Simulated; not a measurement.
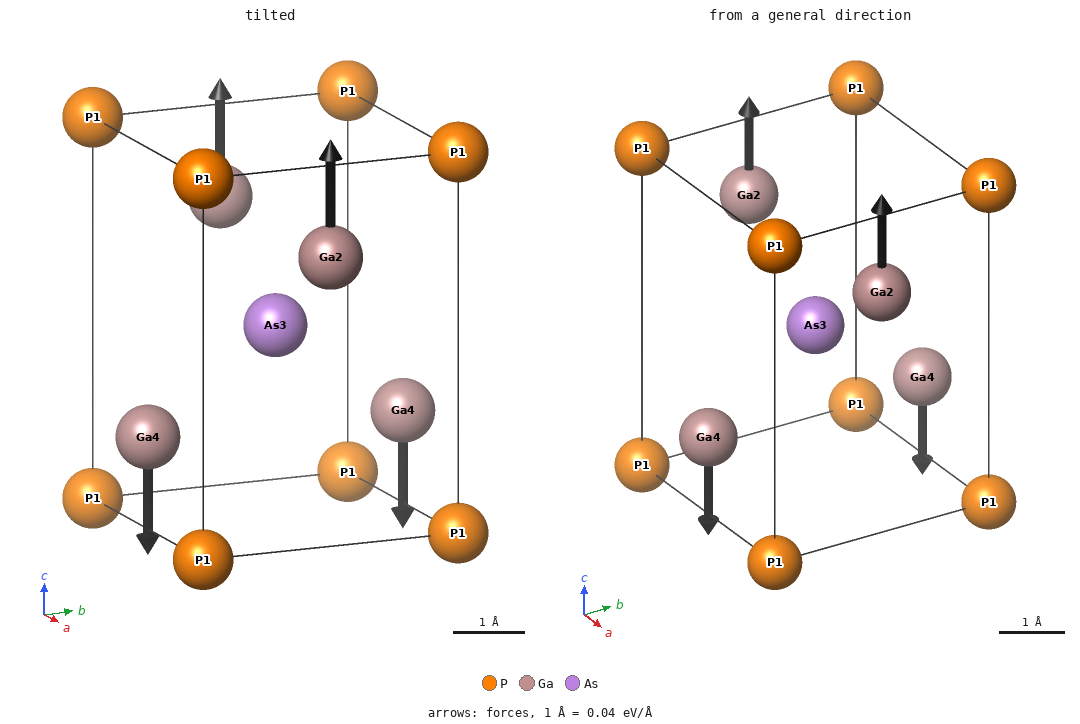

Structure drawing (spheres-only), viewed slightly off an axis and from a general direction. Thin lines show the simulation cell, with boundary atoms drawn in all their periodic places. The arrows are the computed forces on the atoms.

System: Ga$_{2}$AsP. Level of theory and settings: DFT, PBE, plane waves, PAW, wavefunction cutoff 420 eV, a 4×4×4 k-point mesh, no spin polarisation.

### Would an optimiser stop at this geometry?

No. The atoms still feel forces of up to about 0.052 eV/Å, above a usual threshold of 0.01 to 0.03 eV/Å.

### Which atom is pushed hardest?

Ga2 and Ga4, about 0.052 eV/Å.

The initial geometry was a structure type filled with these elements by a generator (whether the compound takes this form wasn't checked). Earlier steps of the study, as a rule a relaxation of our own, may have changed the cell and positions, so they can lie some per cent off the listed ones. It went into a calculation with the program.

The PBE single point behind this (4 atoms in its input) needed 3.2 s on 4 threads of Arm Neoverse N1, with a peak memory of 0.37 GiB. The host was shared with other jobs. The program was a development build.
